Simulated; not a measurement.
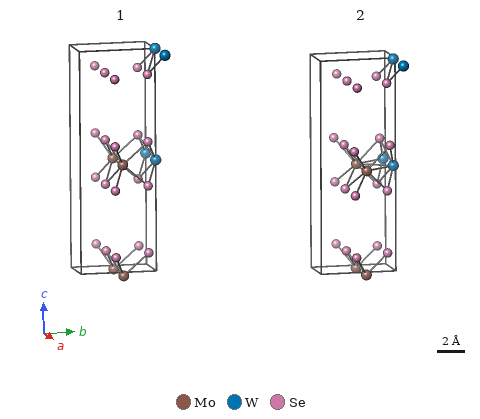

Two geometries of solid MoWSe$_{4}$ (a generated structure, set up in P1) (coarse preliminary run), drawn at one scale. One is the start of a relaxation, the other its converged end. A ball-and-stick model of the cell of the calculation, repeated 2 × 1 × 1 with one cell outlined, seen slightly off an axis.

Computed with DFT PBE, scalar-relativistic, plane waves, PAW. (plane-wave cutoff 420 eV; k-point mesh 4 × 2 × 1; occupations gaussian; smearing width 0.1 eV; no spin polarisation; cell and atoms relaxed; force threshold 0.025 eV/Å; at most 60 steps)

Q: Which geometry has the lower energy?

A: Structure 1 is the relaxed one. The energy falls by 278 meV per atom in 5 accepted moves (6 points after the start). The largest force component goes from 6.4 to 0.0019 eV/Å. Pressure: 3.66 GPa at the start and 0.00 GPa at the end. At 1 point the geometry stayed and the basis and grid were re-selected for the new cell (energy shift of 0.1 meV per atom at most each time). A Mo atom moves most relative to the cell: 0.29 Å in a general direction near −b. By element the largest moves are Mo 0.29 Å, Se 0.23 Å, W 0.22 Å. The drawn cell changes as follows: a 3.388 → 3.315 Å (−2.2 %), b 5.713 → 5.781 Å (+1.2 %), c 16.076 → 16.789 Å (+4.4 %), α 89.5° → 89.8°, γ 89.8° → 90.0°; the volume changes by +3.4 %. Among the contacts that change: Mo–W 2.906 → 3.349 Å, Mo–W 2.996 → 3.349 Å, Mo–W 3.022 → 3.349 Å, Mo–Se 2.276 → 2.555 Å. Bond angles that change, for instance: Se–Mo–Se 122.3° → 135.9°, Mo–Se–W 68.7° → 82.1°, Se–Mo–Se 123.4° → 135.9°. The space group stays P1 (No. 1).

Limits of the set-up: layers or molecules are held without a dispersion correction, so any spacing between them is unreliable.

Time and hardware: the PBE cell relaxation behind this (12 atoms in its input) took 22 s (wall time) on 4 threads of Intel Xeon 6975P-C (Granite Rapids), with a peak memory of 0.95 GiB. Launch command: `dft run input.yaml --threads 4 --pin off --max-ram 8192MiB --backend cpu --events-out ev --progress --plain --runs-dir out`. The host was shared, so the time is rough. The program was a development build.
